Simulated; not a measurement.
# armchair GaN nanoribbon (N = 3, H/H2 edges): bands by functional and under strain

Wanted: the relaxed geometry and the bands of the armchair GaN nanoribbon (N = 3, H/H2 edges).

Method: DFT PBE, plane waves, PAW; relaxation of a wire's period, in the first sound run; inputs show where later runs differ.

## (1) Set-up

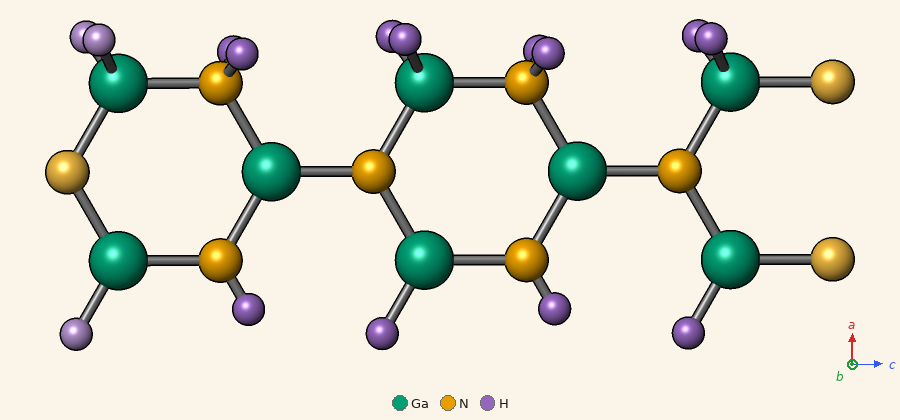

The starting structure, seen from the side, with the c axis across the page (gallium teal, nitrogen orange, hydrogen purple). 1×1×2 cells are drawn. Some periodic images of atoms are drawn too.

The cell holds 12 atoms: 3 Ga, 3 N and 6 H. Its edges and angles: a = 12.340 Å, b = 9.496 Å, c = 5.550 Å, α = 90.0°, β = 90.0°, γ = 90.0°. Vacuum lies along a and b. The structure's axis is c.

Coordinates:

```cif
data_structure
_symmetry_space_group_name_H-M 'P 1'
_symmetry_Int_Tables_number 1
_cell_length_a 12.3400
_cell_length_b 9.4960
_cell_length_c 5.5500
_cell_angle_alpha 90.000
_cell_angle_beta 90.000
_cell_angle_gamma 90.000
_cell_volume 650.35
loop_
_atom_site_label
_atom_site_type_symbol
_atom_site_fract_x
_atom_site_fract_y
_atom_site_fract_z
_atom_site_occupancy
Ga1 Ga 0.39101 0.50000 0.00000 1
Ga2 Ga 0.65067 0.50000 0.00000 1
N3 N 0.39101 0.50000 0.33333 1
N4 N 0.65067 0.50000 0.33333 1
H5 H 0.69489 0.58846 0.39009 1
H6 H 0.69489 0.41154 0.39009 1
H7 H 0.31942 0.50000 0.42523 1
Ga8 Ga 0.52084 0.50000 0.50000 1
N9 N 0.52084 0.50000 0.83333 1
H10 H 0.28363 0.50000 0.86216 1
H11 H 0.71636 0.63142 0.91568 1
H12 H 0.71636 0.36858 0.91568 1
```

## (2) Relaxation of atoms and period

Band widths follow the bond lengths, so the wire is relaxed first. The atoms and the third cell vector are free; the box across stays fixed as vacuum. Moments are seeded so that a magnetic state can form if it lies lower. A Fermi-Dirac smearing is set since the result may be a metal. The pressure printed is a third of the stress's trace over the whole box, vacuum included; only the stress along the axis is relaxed.

File input.yaml:

```yaml
crystal:
  lattice:
    - [12.34, 0.0, 0.0]
    - [0.0, 9.496, 0.0]
    - [0.0, 0.0, 5.55]
  atoms:
    - { symbol: Ga, position: [0.391006391, 0.5, 0.0], spin: 0.5 }
    - { symbol: Ga, position: [0.650673652, 0.5, 0.0], spin: -0.5 }
    - { symbol: "N", position: [0.391006391, 0.5, 0.333333333], spin: 0.5 }
    - { symbol: "N", position: [0.650673652, 0.5, 0.333333333], spin: -0.5 }
    - { symbol: H, position: [0.694887266, 0.588458298, 0.39009009] }
    - { symbol: H, position: [0.694887266, 0.411541702, 0.39009009] }
    - { symbol: H, position: [0.319422444, 0.5, 0.425225225] }
    - { symbol: Ga, position: [0.520840021, 0.5, 0.5] }
    - { symbol: "N", position: [0.520840021, 0.5, 0.833333333] }
    - { symbol: H, position: [0.28363047, 0.5, 0.862162162] }
    - { symbol: H, position: [0.716362451, 0.631423757, 0.915675676] }
    - { symbol: H, position: [0.716362451, 0.368576243, 0.915675676] }
magnetization:
  spin_polarized: true
kpoints:
  mp_grid: { grid: [1, 1, 15] }
scf:
  occupations: { method: fermi_dirac, width: 0.05 }
hamiltonian:
  xc: pbe
relax:
  cell: { fix: [a, b, alpha, beta, gamma] }
  max_steps: 60
```

Started as:

```sh
> dft run input.yaml --threads 8 --pin off --max-ram 16384MiB --backend cpu --events-out ev --progress --plain --runs-dir out
```

Numbers of over 12 decimals in the logs are rounded to 6 here.

Output:

```text
Engine: dft, x86_64-unknown-linux-gnu
Pseudopotentials: kind: paw
Pseudopotential: Ga, paw, valence charge 13, recommended cutoff 420 eV (normal), Ga.paw
Pseudopotential: N, paw, valence charge 5, recommended cutoff 420 eV (normal), N.paw
Pseudopotential: H, paw, valence charge 1, recommended cutoff 420 eV (normal), H.paw
Functional definition: PBE
  parameter kappa = 0.804
  parameter beta = 0.066725
  exchange = pbe_x(kappa = kappa, mu = beta*pi^2/3)
  correlation = pbe_c(beta = beta)
Crystal: 12 atoms, lattice volume = 650.353 Å³
Basis set: ecut = 420 eV, 12697 PW (Γ), exchange–correlation on 180×128×80 points (8 copies of the dense FFT grid, shifted against one another)
Bands: 43, of which v1, the nominal top of the filled ones, is band 30 counted from 1 (29 counted from 0)
Symmetry: 2 space group operations
Space group: Pm (ITA 6), of the structure as read, at distance tolerance 8.7e-5 Å
Magnetic group: BNS 6.18 (UNI 25), of the structure as read, at distance tolerance 8.7e-5 Å
k-points: 8 of 15 (time reversal used)
Non-local potential: Ga, projectors of the file, l = 0: 2, l = 1: 2, l = 2: 3, l = 3: 1
Non-local potential: N, projectors of the file, l = 0: 2, l = 1: 2, l = 2: 1
Non-local potential: H, projectors of the file, l = 0: 2, l = 1: 1
PAW form: soft (Blöchl's): semilocal exchange-correlation on the pseudo side does not see the compensation charge
PAW one-centre angular grid: Ga, 590 points (default); XC on 64 Gauss nodes
PAW one-centre angular grid: N, 110 points (default); XC on 64 Gauss nodes
PAW one-centre angular grid: H, 110 points (default); XC on 64 Gauss nodes
Initial density: superposition of atomic densities (neutral atoms: chi_scale 0, normalization atom)
Starting moments: Σ|m| = 2 μB on 4 of 12 sites
Starting magnetic order: compensated ferrimagnet; no operation exchanges its spin sublattices
Initial wavefunctions: pseudopotential atomic-orbital guess
Functional: x = pbe(κ = 0.804, μ = 0.219515), c = pbe(β = 0.066725)
SCF iter   1: F=—  HF=-12605.892984 eV  |F-HF|=—  |Δ(HF+E_count)|=         —  Δρ=3.51e-2 (↑3.43e-2 ↓3.51e-2)  dr2=3.27e1  dr2_m=1.22e0  M=0.000 μB ∫|m|=0.238 μB  β_m=0.30  ethr=3.10e-3  ⟨swp⟩=7.0  Hψ=3415  notcnv=0  defer=10
preconditioner: auto → Resta (q_TF=auto, 1.834 Å⁻¹)  ε∞=1.5  [insulator: Δε(μ)=4.828 eV  Ē_g=16.391 eV  σ=0.050 eV  W_gap=1.00  n_scr=72 (ndim 8)  ℏωp=11.3 eV  f_vac=0.678  D(μ)=0.00/eV (n_scr^D=0)  ε∞_Penn≈1.5  vacuum switching on, ρ_ref=1.9e-2 e/Å³]
spin=Collinear: Resta preconditioning applied to the charge; magnetization (m = ρ↑ − ρ↓) channel mixes plain (no charge-response kernel on spin).
SCF iter   2: F=—  HF=-12597.411178 eV  |F-HF|=—  |Δ(HF+E_count)|=    8.48e0  Δρ=1.62e-2 (↑1.62e-2 ↓1.58e-2)  dr2=3.94e0  dr2_m=6.12e-1  M=0.000 μB ∫|m|=0.205 μB  β_m=0.30  ethr=3.10e-3  ⟨swp⟩=3.8  Hψ=1653  notcnv=0  defer=114
SCF iter   3: F=—  HF=-12596.500173 eV  |F-HF|=—  |Δ(HF+E_count)|=   9.11e-1  Δρ=1.05e-2 (↑1.05e-2 ↓1.01e-2)  dr2=9.53e-1  dr2_m=3.10e-1  M=0.000 μB ∫|m|=0.167 μB  β_m=0.30  ethr=3.10e-3  ⟨swp⟩=2.8  Hψ=1151  notcnv=0  defer=114
SCF iter   4: F=—  HF=-12596.281115 eV  |F-HF|=—  |Δ(HF+E_count)|=   2.19e-1  Δρ=5.63e-3 (↑5.39e-3 ↓5.63e-3)  dr2=6.39e-2  dr2_m=1.58e-1  M=0.000 μB ∫|m|=0.130 μB  β_m=0.30  ethr=1.59e-3  ⟨swp⟩=3.1  Hψ=792  notcnv=0  defer=114
SCF iter   5: F=—  HF=-12596.293019 eV  |F-HF|=—  |Δ(HF+E_count)|=   1.19e-2  Δρ=3.89e-3 (↑3.89e-3 ↓3.73e-3)  dr2=1.38e-2  dr2_m=8.10e-2  M=0.000 μB ∫|m|=0.106 μB  β_m=0.30  ethr=1.07e-4  ⟨swp⟩=2.4  Hψ=1090  notcnv=0  defer=114
SCF iter   6: F=—  HF=-12596.300519 eV  |F-HF|=—  |Δ(HF+E_count)|=   7.50e-3  Δρ=2.68e-3 (↑2.68e-3 ↓2.68e-3)  dr2=2.19e-3  dr2_m=4.19e-2  M=0.000 μB ∫|m|=0.084 μB  β_m=0.30  ethr=2.31e-5  ⟨swp⟩=2.0  Hψ=750  notcnv=0  defer=114
SCF iter   7: F=—  HF=-12596.305322 eV  |F-HF|=—  |Δ(HF+E_count)|=   4.80e-3  Δρ=1.92e-3 (↑1.92e-3 ↓1.92e-3)  dr2=2.41e-4  dr2_m=2.19e-2  M=0.000 μB ∫|m|=0.067 μB  β_m=0.30  ethr=3.65e-6  ⟨swp⟩=2.0  Hψ=776  notcnv=0  defer=114
Mixer restart at iter 7: flushing history
spin-set hold released at iteration 7 (site moments contracting): the magnetisation degrees of freedom join the quasi-Newton model from the next iteration; the mixer history was flushed
SCF iter   8: F=—  HF=-12596.307768 eV  |F-HF|=—  |Δ(HF+E_count)|=   2.45e-3  Δρ=1.39e-3 (↑1.39e-3 ↓1.39e-3)  dr2=1.01e-4  dr2_m=1.15e-2  M=0.000 μB ∫|m|=0.053 μB  β_m=0.65  ethr=4.02e-7  ⟨swp⟩=2.1  Hψ=1053  notcnv=0  defer=114
SCF iter   9: F=—  HF=-12596.310993 eV  |F-HF|=—  |Δ(HF+E_count)|=   3.23e-3  Δρ=1.36e-4 (↑1.24e-4 ↓1.36e-4)  dr2=5.78e-5  dr2_m=9.10e-5  M=0.000 μB ∫|m|=0.011 μB  β_m=0.82  ethr=1.68e-7  ⟨swp⟩=3.0  Hψ=1230  notcnv=0  defer=114
SCF iter  10: F=—  HF=-12596.311049 eV  |F-HF|=—  |Δ(HF+E_count)|=   5.56e-5  Δρ=1.02e-4 (↑1.02e-4 ↓9.45e-5)  dr2=2.22e-4  dr2_m=1.76e-5  M=0.000 μB ∫|m|=0.005 μB  β_m=0.82  ethr=9.63e-8  ⟨swp⟩=2.9  Hψ=1211  notcnv=0  defer=114
SCF iter  11: F=—  HF=-12596.311024 eV  |F-HF|=—  |Δ(HF+E_count)|=   2.50e-5  Δρ=4.74e-5 (↑4.74e-5 ↓3.71e-5)  dr2=4.35e-5  dr2_m=3.61e-6  M=0.000 μB ∫|m|=0.002 μB  β_m=0.73  ethr=9.63e-8  ⟨swp⟩=3.0  Hψ=1080  notcnv=0  defer=114
SCF iter  12: F=—  HF=-12596.311021 eV  |F-HF|=—  |Δ(HF+E_count)|=   2.86e-6  Δρ=2.85e-5 (↑1.45e-5 ↓2.85e-5)  dr2=1.29e-5  dr2_m=4.43e-7  M=0.000 μB ∫|m|=0.001 μB  β_m=0.54  ethr=7.24e-8  ⟨swp⟩=2.5  Hψ=1088  notcnv=0  defer=114
SCF iter  13: F=—  HF=-12596.311018 eV  |F-HF|=—  |Δ(HF+E_count)|=   2.87e-6  Δρ=4.09e-6 (↑2.32e-6 ↓4.09e-6)  dr2=8.45e-8  dr2_m=3.87e-8  M=0.000 μB ∫|m|=0.000 μB  β_m=0.55  ethr=2.15e-8  ⟨swp⟩=2.0  Hψ=900  notcnv=0  defer=114
SCF iter  14: F=—  HF=-12596.311018 eV  |F-HF|=—  |Δ(HF+E_count)|=   1.45e-8  Δρ=1.45e-6 (↑1.05e-6 ↓1.45e-6)  dr2=6.64e-9  dr2_m=8.01e-9  M=0.000 μB ∫|m|=0.000 μB  β_m=0.60  ethr=1.41e-10  ⟨swp⟩=4.1  Hψ=2167  notcnv=0
SCF iter  15: F=—  HF=-12596.311018 eV  |F-HF|=—  |Δ(HF+E_count)|=   5.42e-9  Δρ=5.34e-7 (↑5.34e-7 ↓5.21e-7)  dr2=4.92e-10  dr2_m=1.55e-9  M=0.000 μB ∫|m|=0.000 μB  β_m=0.66  ethr=1.11e-11  ⟨swp⟩=3.8  Hψ=1758  notcnv=0
SCF iter  16: F=—  HF=-12596.311018 eV  |F-HF|=—  |Δ(HF+E_count)|=   1.28e-9  Δρ=1.82e-7 (↑1.05e-7 ↓1.82e-7)  dr2=7.09e-11  dr2_m=1.14e-10  M=0.000 μB ∫|m|=0.000 μB  β_m=0.71  ethr=1.00e-12  ⟨swp⟩=3.0  Hψ=1464  notcnv=0
SCF iter  17: F=-12596.311018 eV  HF=-12596.311018 eV  |F-HF|=6.55e-11  |Δ(HF+E_count)|=  9.46e-11  Δρ=9.06e-8 (↑9.06e-8 ↓3.10e-8)  dr2=6.35e-11  dr2_m=1.22e-11  M=0.000 μB ∫|m|=0.000 μB  ethr=1.00e-12  ⟨swp⟩=2.3  Hψ=1239  notcnv=0
[...]
iter 1 solved again at ethr=3.15e-7 eV; its pass at ethr=3.10e-3 eV (dr2=1.89e-4 eV) is discarded
SCF iter   1: F=—  HF=-12597.122280 eV  |F-HF|=—  |Δ(HF+E_count)|=         —  Δρ=7.26e-5 (↑7.26e-5 ↓7.26e-5)  dr2=4.35e-6  dr2_m=2.12e-11  M=0.000 μB ∫|m|=0.000 μB  β_m=0.30  ethr=3.15e-7  ⟨swp⟩=3.5  Hψ=5372  notcnv=0
preconditioner: auto → Resta (q_TF=auto, 1.829 Å⁻¹)  ε∞=1.5  [insulator: Δε(μ)=3.557 eV  Ē_g=15.141 eV  σ=0.050 eV  W_gap=1.00  n_scr=72 (ndim 8)  ℏωp=11.2 eV  f_vac=0.729  D(μ)=0.00/eV (n_scr^D=0)  ε∞_Penn≈1.5  vacuum switching on, ρ_ref=1.7e-2 e/Å³]
spin=Collinear: Resta preconditioning applied to the charge; magnetization (m = ρ↑ − ρ↓) channel mixes plain (no charge-response kernel on spin).
SCF iter   2: F=—  HF=-12597.126797 eV  |F-HF|=—  |Δ(HF+E_count)|=   4.52e-3  Δρ=5.08e-5 (↑5.08e-5 ↓5.08e-5)  dr2=2.02e-6  dr2_m=1.21e-11  M=0.000 μB ∫|m|=0.000 μB  β_m=0.56  ethr=7.25e-9  ⟨swp⟩=2.1  Hψ=1194  notcnv=0
SCF iter   3: F=—  HF=-12597.132541 eV  |F-HF|=—  |Δ(HF+E_count)|=   5.74e-3  Δρ=8.98e-6 (↑8.98e-6 ↓8.98e-6)  dr2=2.82e-7  dr2_m=1.07e-12  M=0.000 μB ∫|m|=0.000 μB  β_m=0.51  ethr=3.37e-9  ⟨swp⟩=3.0  Hψ=1512  notcnv=0
SCF iter   4: F=—  HF=-12597.132895 eV  |F-HF|=—  |Δ(HF+E_count)|=   3.54e-4  Δρ=1.55e-6 (↑1.54e-6 ↓1.55e-6)  dr2=7.25e-8  dr2_m=2.34e-13  M=0.000 μB ∫|m|=0.000 μB  β_m=0.59  ethr=4.70e-10  ⟨swp⟩=2.1  Hψ=1372  notcnv=0
SCF iter   5: F=—  HF=-12597.132902 eV  |F-HF|=—  |Δ(HF+E_count)|=   6.66e-6  Δρ=8.48e-7 (↑8.48e-7 ↓8.48e-7)  dr2=1.61e-8  dr2_m=9.39e-14  M=0.000 μB ∫|m|=0.000 μB  β_m=0.71  ethr=1.21e-10  ⟨swp⟩=2.0  Hψ=822  notcnv=0
SCF iter   6: F=—  HF=-12597.132906 eV  |F-HF|=—  |Δ(HF+E_count)|=   3.70e-6  Δρ=4.72e-7 (↑4.72e-7 ↓4.72e-7)  dr2=5.19e-9  dr2_m=1.57e-14  M=0.000 μB ∫|m|=0.000 μB  β_m=0.60  ethr=2.68e-11  ⟨swp⟩=2.0  Hψ=1168  notcnv=0
SCF iter   7: F=—  HF=-12597.132949 eV  |F-HF|=—  |Δ(HF+E_count)|=   4.33e-5  Δρ=3.41e-7 (↑3.41e-7 ↓3.41e-7)  dr2=3.62e-9  dr2_m=6.60e-15  M=0.000 μB ∫|m|=0.000 μB  β_m=0.73  ethr=8.65e-12  ⟨swp⟩=3.0  Hψ=1352  notcnv=0
SCF iter   8: F=—  HF=-12597.132949 eV  |F-HF|=—  |Δ(HF+E_count)|=   8.00e-9  Δρ=2.40e-7 (↑2.40e-7 ↓2.40e-7)  dr2=1.77e-9  dr2_m=4.27e-15  M=0.000 μB ∫|m|=0.000 μB  β_m=0.87  ethr=6.03e-12  ⟨swp⟩=1.0  Hψ=688  notcnv=0
SCF iter   9: F=—  HF=-12597.132949 eV  |F-HF|=—  |Δ(HF+E_count)|=   3.24e-9  Δρ=1.62e-7 (↑1.62e-7 ↓1.62e-7)  dr2=7.48e-10  dr2_m=8.99e-15  M=0.000 μB ∫|m|=0.000 μB  β_m=0.74  ethr=2.95e-12  ⟨swp⟩=2.0  Hψ=848  notcnv=0
SCF iter  10: F=—  HF=-12597.132949 eV  |F-HF|=—  |Δ(HF+E_count)|=  9.86e-10  Δρ=9.26e-8 (↑9.25e-8 ↓9.26e-8)  dr2=2.30e-10  dr2_m=6.02e-15  M=0.000 μB ∫|m|=0.000 μB  β_m=0.70  ethr=1.25e-12  ⟨swp⟩=2.0  Hψ=832  notcnv=0
SCF iter  11: F=-12597.132949 eV  HF=-12597.132949 eV  |F-HF|=3.00e-10  |Δ(HF+E_count)|=  3.87e-10  Δρ=3.68e-8 (↑3.67e-8 ↓3.68e-8)  dr2=3.55e-11  dr2_m=2.60e-15  M=0.000 μB ∫|m|=0.000 μB  ethr=1.00e-12  ⟨swp⟩=4.0  Hψ=1864  notcnv=0
the starting moments were not kept: the SCF closed with an absolute magnetisation of 1.3e-8 μB, where they sum to 2 μB in size (4 sites). That is at most 0.1 of that sum. Measured as dr2_m measures the in/out step, that magnetisation stands 1.3e-17 eV from none, at or under the dr2_threshold of 1.2e-10 eV: it is no larger than a step whose dr2_m would equal this threshold.
SCF 8 converged in 11 iterations: F = -12597.132949 eV  dr2 = 3.55e-11
relax step   8: F+E_penalty+E_count = -12597.13294887 eV  Δ(F+E_penalty+E_count) = -4.806e-3 eV  max|allowed force component| = 3.155e-3 eV/Å  Δτ_max = 0.0000 Å  P = +0.011 GPa  Ω = 660.230 Å³  fix = [a, b, alpha, beta, gamma]  reactions: a +0.005, b +0.010 GPa; beta -0.001 GPa/rad  stress off target by 1.81e-2 GPa on what of the cell is left free  SCF on the basis re-selected at this cell (its energy is not comparable with the rows above)  (11 SCF iters)
basis re-selected at this cell: Δ(F+E_penalty+E_count) = -4.806e-3 eV, ΔP = +0.011 GPa vs the last step (what re-selecting the basis moved, of the pressure what is left beyond the Pulay correction that the steps carried, after the strain that the cell walked since its last selection, with what the two solves' SCF thresholds leave and, on support functions, any second-order correction that the steps lacked; it is no m [...]
SCF converged after 11 iterations
Magnetization: 0.0000 μB (30.0000 up, 30.0000 down)
Absolute magnetization: 0.0000 μB (∫|ρ↑−ρ↓|, with the PAW one-centre terms)
Spin contamination: 0.0000 ħ² per cell (⟨S²⟩ above its minimum at these occupations)
Per-site moments (μB) at R_I (Å): [(-1.706351193217691e-10, 0.642355), (-9.950013607078155e-11, 0.651932), (4.1011876121762954e-10, 0.420376), (-6.731448382191739e-11, 0.423226), (-1.2895274211797097e-10, 0.423226), (-1.2895274452518363e-10, 0.423226), (-1.6735011428822622e-10, 0.420376), (-1.9082968920832655e-10, 0.749298), (5.4529652096022173e-11, 0.749298), (4.249238013079471e-10, 0.642355), (8.329970307437579e-11, 0.651932), (8.329969243815963e-11, 0.651932)]
Free energy (F): -12597.132949 eV
Harris-Foulkes:  -12597.132949 eV  (|F-HF|=3.00e-10)
Internal energy: -12597.132949 eV  (E = F + TS)
E sigma→0 (E₀):  -12597.132949 eV
Fermi energy:    -1.845015 eV
--- Per-component energies (eV) ---
  E_band       = -788.616287
  E_kinetic    = 816.974674
  E_local      = -18848.708582  (includes V_loc(G=0)·N_el)
  E_nonlocal   = 1425.012532
  E_hartree    = 8792.621610
  E_xc         = -436.309251
  E_vxc        = -465.616757  (∫ρ·V_xc dr)
  E_paw        = -6355.893662  (= ΣΔE_a)
  E_vpaw       = -1301.514082  (= ΣTr[D̂ρ^β])
  E_aug_tail   = -0.007522  (compensation charges beyond the density's cutoff)
  E_ewald      = 2009.177251
  E_smearing   = -0.000000  (= −TS)
  E_closure    = -0.000000  (closes the sum)
  Σ components = -12597.132949   (vs F -12597.132949, Δ=0.00e0)
--- Forces (eV/Å), atoms counted from 1 ---
  atom   1  Ga     0.00109374    -0.00000000    -0.00294095
  atom   2  Ga     0.00088951    -0.00000000     0.00290054
  atom   3  N     -0.00315533     0.00000000     0.00088323
  atom   4  N      0.00028807    -0.00000000     0.00129344
  atom   5  H      0.00059744    -0.00002301    -0.00124762
  atom   6  H      0.00059744     0.00002301    -0.00124762
  atom   7  H      0.00134095    -0.00000000    -0.00093215
  atom   8  Ga    -0.00178392     0.00000000     0.00050224
  atom   9  N     -0.00020619     0.00000000     0.00075185
  atom  10  H      0.00031244    -0.00000000     0.00042881
  atom  11  H      0.00001367     0.00000617    -0.00019898
  atom  12  H      0.00001367    -0.00000617    -0.00019898
  max |Σ_I F_I| component: 6.19e-6 eV/Å
--- Stress (GPa, compression-positive) ---
        0.004812      -0.000000       0.001016
       -0.000000       0.009783      -0.000000
        0.001016      -0.000000       0.018067
  P = ⅓ Tr σ = 0.0109 GPa (0.109 kbar)
--- Relaxed structure (7 steps of the walk, 7 accepted, 1 SCFs on fresh bases) ---
  F+E_penalty+E_count = -12597.13294887 eV   max|allowed force component| = 3.155e-3 eV/Å   (the final SCF, on the basis selected at the relaxed cell)
  cell:  # Å, volume = 660.2296 Å³
    - [12.34, 0.0, 0]
    - [0.0, 9.496, 0.0]
    - [0, 0.0, 5.634289]
  atoms:
    - { symbol: Ga, position: [0.388680, 0.500000, -0.00650379] }
    - { symbol: Ga, position: [0.664138, 0.500000, -0.027491] }
    - { symbol: N, position: [0.392779, 0.500000, 0.320686] }
    - { symbol: N, position: [0.647753, 0.500000, 0.341129] }
    - { symbol: H, position: [0.691495, 0.584986, 0.400003] }
    - { symbol: H, position: [0.691495, 0.415014, 0.400003] }
    - { symbol: H, position: [0.319864, 0.500000, 0.405616] }
    - { symbol: Ga, position: [0.510083, 0.500000, 0.516476] }
    - { symbol: N, position: [0.519324, 0.500000, 0.838238] }
    - { symbol: H, position: [0.277132, 0.500000, 0.864264] }
    - { symbol: H, position: [0.723924, 0.644255, 0.923249] }
    - { symbol: H, position: [0.723924, 0.355745, 0.923249] }
```

The job ended after 19 s (8 threads of AMD EPYC 9R45, shared host; peak memory 1.7 GiB; 2.3 min of CPU time).

(Part 1 of 5 ends here.)

[Logs are printed without paths, hosts, clocks, repeated set-up lines and the standing remarks that a program may print on its own settings, such as how far it seeks lower states.]

[Hosts, paths, dates, database ids (printed as entryN), source tags and the programs' standing remarks are cut or masked in the printed files.]
